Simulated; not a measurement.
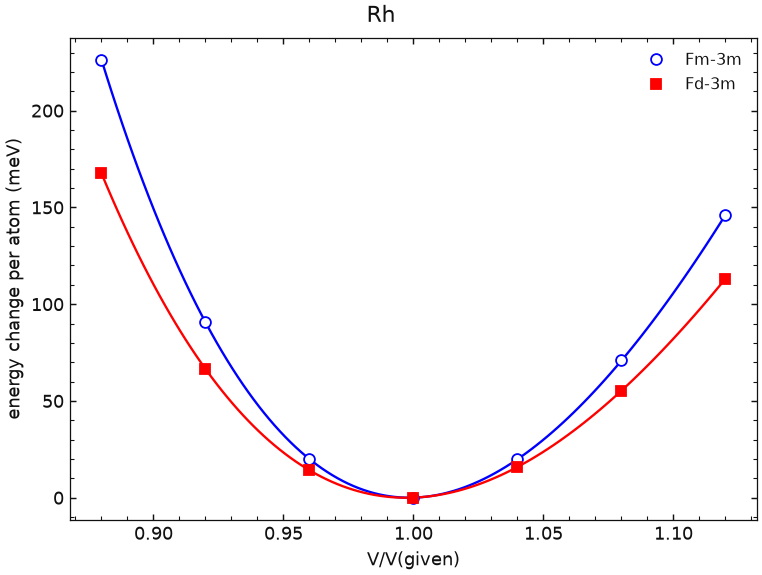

The picture above shows the energy change per atom against V/V(given), with one curve for each structure, for Rh. Each energy curve has its own zero, so the curves don't rank the structures.

Calculation: plane-wave DFT, scalar-relativistic PAW made under PBE with cores redone for the functional, no dispersion; the given relaxed cell is scaled uniformly, energy at zero smearing counts from the unscaled cell, pressure at the given Fermi-Dirac smearing is positive in compression. Level: PBEsol, no spin polarisation.

- wave cutoff: 420 eV
- smearing width: 0.1 eV

Settings that differ: Fm-3m: k mesh 23×23×23; Fd-3m: k mesh 11×11×11; V(given) differs: Fm-3m 13.52 Å³/atom, Fd-3m 20.08 Å³/atom.

The numbers behind the figure:

Fm-3m:
```tsv
V/V(given)	energy change per atom (meV)
0.88	226
0.92	91
0.96	20
1.00	0
1.04	20
1.08	71
1.12	146
```

Fd-3m:
```tsv
V/V(given)	energy change per atom (meV)
0.88	168
0.92	67
0.96	14
1.00	0
1.04	16
1.08	55
1.12	113
```

Timing: 14 timed runs behind this (PBEsol equation of state) needed 1.1 to 1.8 s of wall time each (median 1.7 s), on 2 to 4 threads (processor not recorded). The program was a development build.
